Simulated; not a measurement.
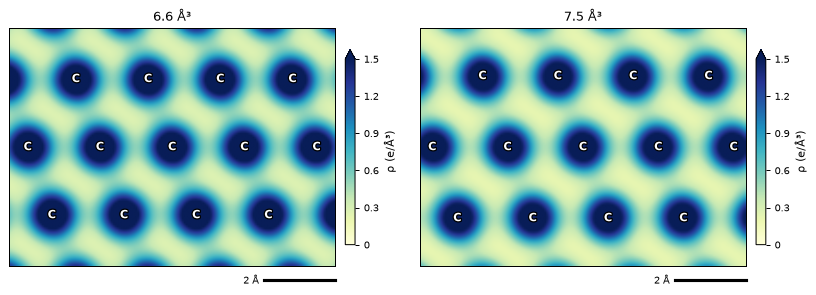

C. The valence charge density (pseudo) of cells scaled evenly to different volumes (given per atom above each panel), on the (100) plane of each (indices in the axes of the cell below), at one length scale and on one colour scale.

A generated structure, not necessarily the stable one.

Method: DFT, BLYP, plane waves (420 eV) with PAW, scalar-relativistic.

Core electrons are frozen (PAW), and the valence fields are smoothed inside the atomic spheres.

The largest cell:

```
CELL_PARAMETERS angstrom
-1.23212 1.23212 1.23212
1.23212 -1.23212 1.23212
1.23212 1.23212 -1.23212
ATOMIC_POSITIONS crystal
C 0.00000 0.00000 0.00000
```

| volume (Å³/atom) | C–C contact in the plane (Å) | ρ at its midpoint (e/Å³) | 
| --- | --- | --- |
| 6.58 | 2.045 | 0.526 | 
| 6.88 | 2.076 | ? | 
| 7.48 | 2.134 | 0.437 | 

### What values belong in the row with question marks?

Over the known rows ln ρ falls by 2.08 per Å of C–C distance (the line through the two), which gives 0.493 e/Å³ at 2.076 Å; the calculation gives 0.493 e/Å³.

Timing: 3 timed runs behind this took 0.95 to 2 s of wall time each, on 2 threads of Arm Neoverse V1. The hosts were shared, and the program was a development build.
